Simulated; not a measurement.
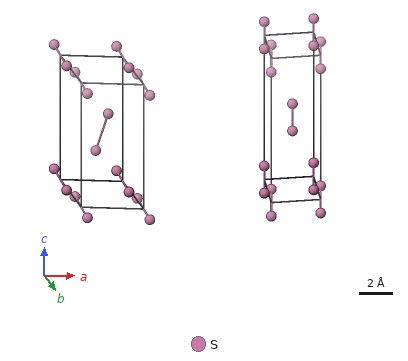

Two geometries of a crystal of S (built on the iodine_64 type) (coarse preliminary run), drawn at one scale. One is the start of a relaxation, the other its converged end. The picture is a ball-and-stick view of the cell of the calculation, seen from a free direction.

These are results of DFT r2SCAN, scalar-relativistic, plane waves, PAW, not measurements. (plane-wave cutoff 500 eV; k-point mesh 6 × 6 × 2; occupations gaussian; smearing width 0.1 eV; no spin polarisation; cell and atoms relaxed; force threshold 0.04 eV/Å; at most 70 steps)

Question: Which one is relaxed?

Answer: The right one is the relaxed one. Case: iodine type (Cmce, No. 64). The largest moves relative to the cell, 0.69 Å, are those of S atoms. The volume changes by −20.1 %, with a = b 3.830 → 3.048 Å (−20.4 %), c 8.614 → 9.993 Å (+16.0 %), γ 66.9° → 89.8°. Some distances before and after: S–S 2.381 → 1.878 Å. The space group (tolerance 0.01 Å) goes from Cmce (No. 64) to Fmmm (No. 69). Over 14 accepted moves (16 points after the start) the energy falls by 1194 meV per atom. The largest force component goes from 2.7 to 0.0073 eV/Å. Pressure: −12.26 GPa at the start and 0.01 GPa at the end. The line search rejected the trial step at point 3 of the run, counted from 0. At 1 point the geometry stayed and the basis and grid were re-selected for the new cell (energy shift of 0.2 meV per atom at most each time).

The r2SCAN cell relaxation behind this (4 atoms in its input) took 4.8 min (wall time) on one thread (processor not recorded). The program was a development build.
